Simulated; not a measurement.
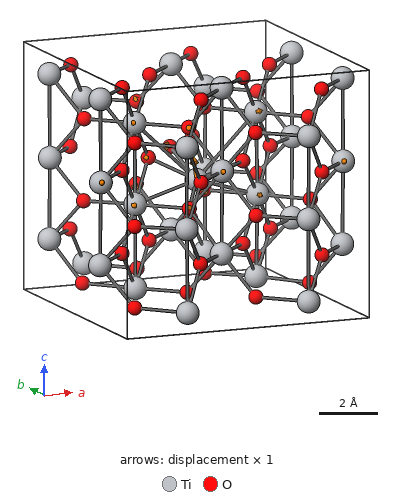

A relaxation of a defect cell of composition Ti24O49 (cell charge +1). The starting structure is drawn; orange arrows show the displacements, at their true length.

A ball-and-stick model of the cell of the calculation (origin shifted), seen slightly off an axis.

These are results of an electronic-structure code, DFT, PBEsol, PAW, plane waves, not measurements. Settings: plane-wave cutoff 420 eV; k-point mesh 1 × 1 × 1; mesh shifted by (0.25, 0.25, 0.25); collinear spin; atoms relaxed in a fixed cell; force threshold 0.03 eV/Å; at most 80 steps.

> Atoms of which element are displaced furthest, and by how much?

Titanium: up to 0.93 Å, against 0.40 Å for oxygen.

> What happened in the run?

The largest move is that of a Ti atom, 0.93 Å roughly along [0 2 3]. By element the largest moves are Ti 0.93 Å, O 0.40 Å. The lattice vectors keep their values. Near-neighbour distances that change, for instance: O–Ti 2.803 → 1.847 Å, Ti–Ti 3.172 → 4.032 Å, Ti–Ti 2.404 → 3.072 Å, Ti–Ti 2.374 → 3.019 Å. New near contacts form: O–Ti (2.80 → 1.85 Å). Near contacts open: O–Ti (1.78 → 2.42 Å). Bond angles that change, for instance: Ti–O–Ti 80.3° → 108.2°, Ti–O–Ti 114.7° → 93.5°, Ti–O–Ti 76.6° → 97.2°. After 12 geometry steps the energy has fallen by 9.369 eV per cell of the calculation. The largest force component goes from 7.9 to 0.02 eV/Å.

Limits of the set-up: the cell is charged, on a uniform background, and energies carry no finite-size correction.

Time and hardware: the PBEsol relaxation behind this (73 atoms in its input) took 29 s of wall time on one NVIDIA GB300 GPU, with 8 threads of Arm Neoverse V2. Launch command: `dft run in.yaml --threads 8 --pin off --max-ram 118750MiB --runs-dir r --events-out ev --progress --plain --backend cuda --devices 0,`. The host was shared, so the time is rough. The program was a development build.
